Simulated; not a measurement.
System: Na3Sb, space group Fm-3m, 4 atoms in the primitive cell, relaxed with r2SCAN.

```
Na Sb
1.0
     0.00000    3.73085    3.73085
     3.73085    0.00000    3.73085
     3.73085    3.73085    0.00000
Na Sb
3 1
Direct
  0.25000 0.25000 0.25000
  0.75000 0.75000 0.75000
  0.50000 0.50000 0.50000
  0.00000 0.00000 0.00000
```

Computed with an electronic-structure code: PBE, built-in PAW set, no spin polarisation, no spin-orbit coupling, 6×6×6 k mesh, 420 eV cutoff, Fermi-Dirac smearing of 0.02 eV.

What does the calculation give for the electronic structure? The path is Γ–X–U|K–Γ–L–W–X.

The material is gapped. The gap along this path is 0.50 eV and direct: both edges lie at Γ. Three bands meet at the valence-band top at Γ: it is triply degenerate (spin aside). The top valence band spans 1.3 eV and the lowest conduction band 2.2 eV. The direct gaps are 1.68 eV at X, 2.12 eV at L and 3.69 eV at W.

Spin-orbit coupling is left out, which matters for Sb. LDA, GGA and most meta-GGA functionals understate gaps. The cell was built by a generator and needn't be a form met in nature.

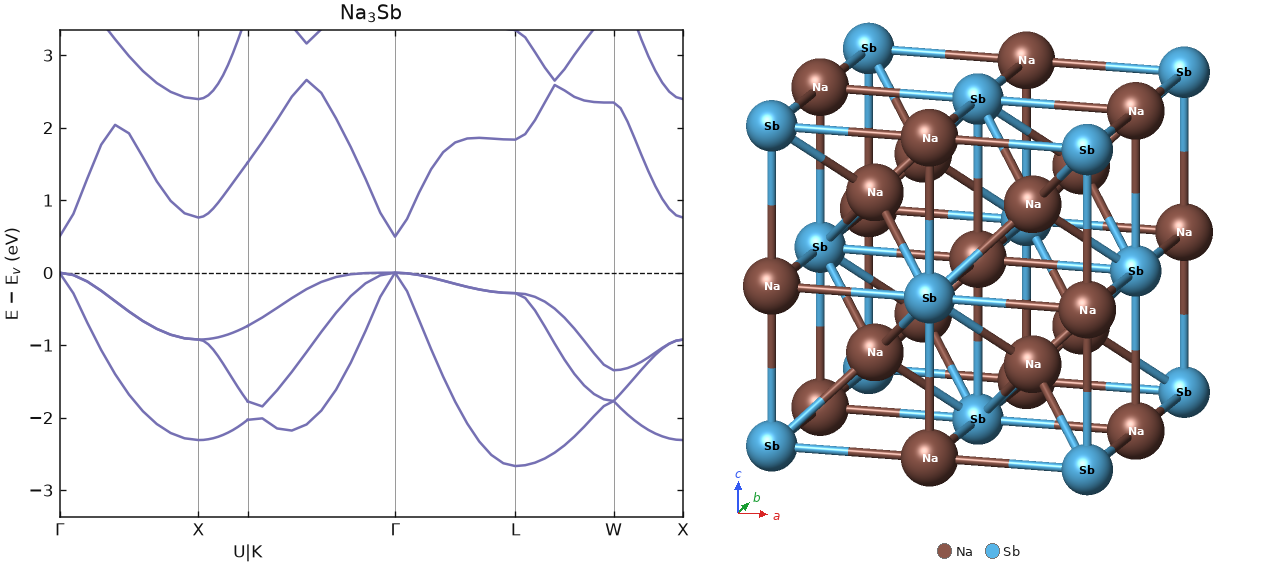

Band structure, beside the structure. Energies are counted from the top of the valence band.

Cost: the PBE band structure behind this (4 atoms in its input) took 3.2 s (wall time) on 2 threads of Arm Neoverse V1, with a peak memory of 0.35 GiB. Launch command: `dft run input.yaml --threads 2 --pin off --max-ram 2211MiB --backend cpu --events-out ev --progress --plain --runs-dir out`. The host was shared, so the time is rough. The program was a development build.
